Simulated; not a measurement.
# Pd: what the fields show

The calculation's input:

```
crystal:
  lattice:
    - [0.0, 2.828614012, 2.828614012]
    - [2.828614012, 0.0, 2.828614012]
    - [2.828614012, 2.828614012, 0.0]
  atoms:
    - { symbol: Pd, position: [0.125, 0.125, 0.125], spin: -0.52 }
    - { symbol: Pd, position: [0.875, 0.875, 0.875], spin: -0.52 }
hamiltonian:
  xc: r2scan
  pseudopotentials:
    kind: paw
    paw:
      Pd: "pseudopotentials/Pd.paw"
basis:
  ecutwfc: 500
  fft_grid_basis: typed
kpoints:
  mp_grid: { grid: [11, 11, 11], shift: [0, 0, 0] }
magnetization:
  spin_polarized: true
scf:
  occupations: { method: fermi_dirac, width: 0.05 }
  lower_state_search: "off"
output:
  stress: true
  write_density: true
  write_potential: true
  elf: true
  volumetric_format: npy
```

Run with:

```sh
dft run input.yaml --threads 1 --pin off --max-ram 3584MiB --backend cpu --events-out ev --progress --plain --runs-dir out
```

Below, planes, directions and counts refer to the conventional cell (a = 5.66 Å, b = 5.66 Å, c = 5.66 Å, α = 90.00°, β = 90.00°, γ = 90.00°).

Space group Fd-3m; set up as Pd, diamond; a generated structure, not necessarily the stable one; changed on purpose from its base cell (volume × 0.96); computed pressure about 4 GPa in this cell; spin-polarised.

Theory: DFT, r2SCAN, plane waves (500 eV) with PAW, scalar-relativistic.

The density is the valence pseudo-density of a PAW calculation; it isn't the true density close to the nuclei.

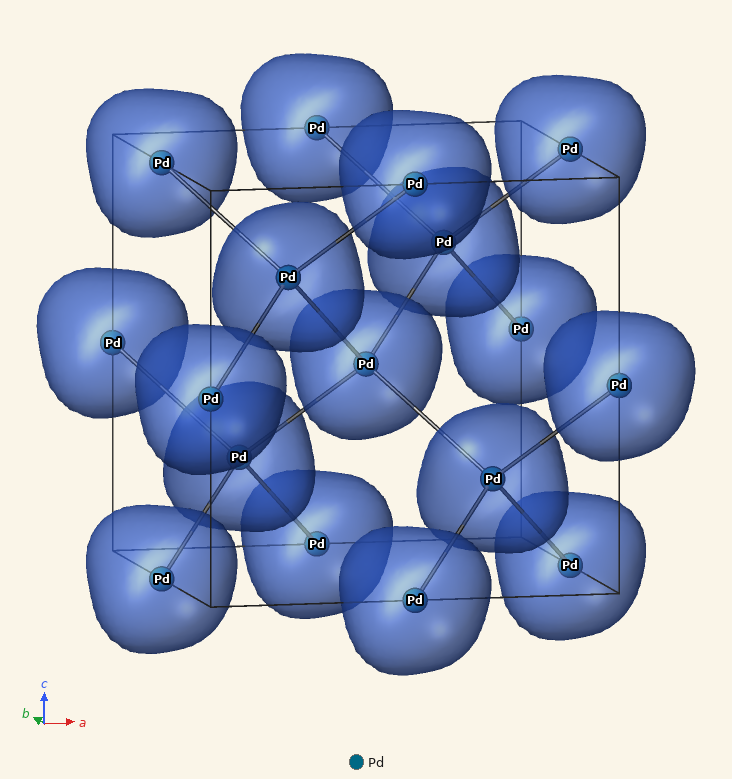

Figure 1. Isosurfaces of the spin density (up minus down) at +0.02 (red) and −0.02 e/Å³ (blue), seen slightly off an axis. Sticks mark near contacts.

### Where is the spin, and how is it ordered?

The spin density sits on Pd: −0.5 μB (×8) in one cell of 8 atoms: parallel moments (a ferromagnetic arrangement) in this solution. The cell of the calculation (2 atoms) carries 1.0 μB of net spin moment. Only one sign reaches the isovalue.

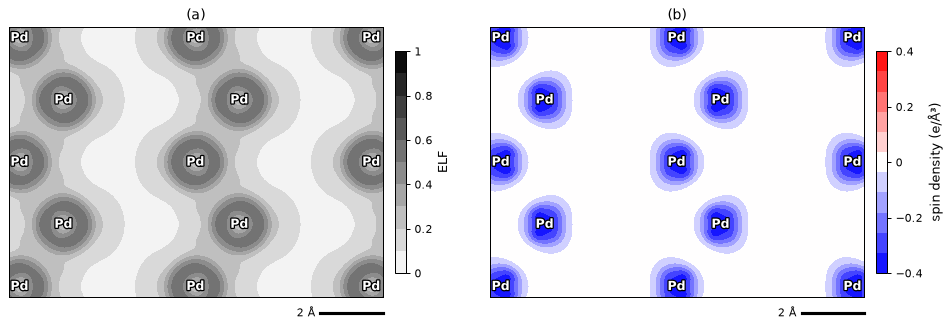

Figure 2. (a) electron localisation function; (b) spin density (up minus down) on the (110) plane of the conventional cell.

### What do the fields say about this system?

Atoms in the plane: Pd. Pd–Pd (2.45 Å): the ELF is about 0.20 at the midpoint (no localised pair shows between them). The features right at Pd lie inside the PAW spheres, where the map follows smoothed inner orbitals and isn't to be read closely.

### Metal or insulator at this level of theory?

It has no gap at the Fermi level in this calculation.

The r2SCAN equation of state behind this (2 atoms in its input) took 42 s of wall time on one thread of Intel Xeon Platinum 8259CL (Skylake/Cascade Lake). The host was shared with other jobs. The program was a development build.
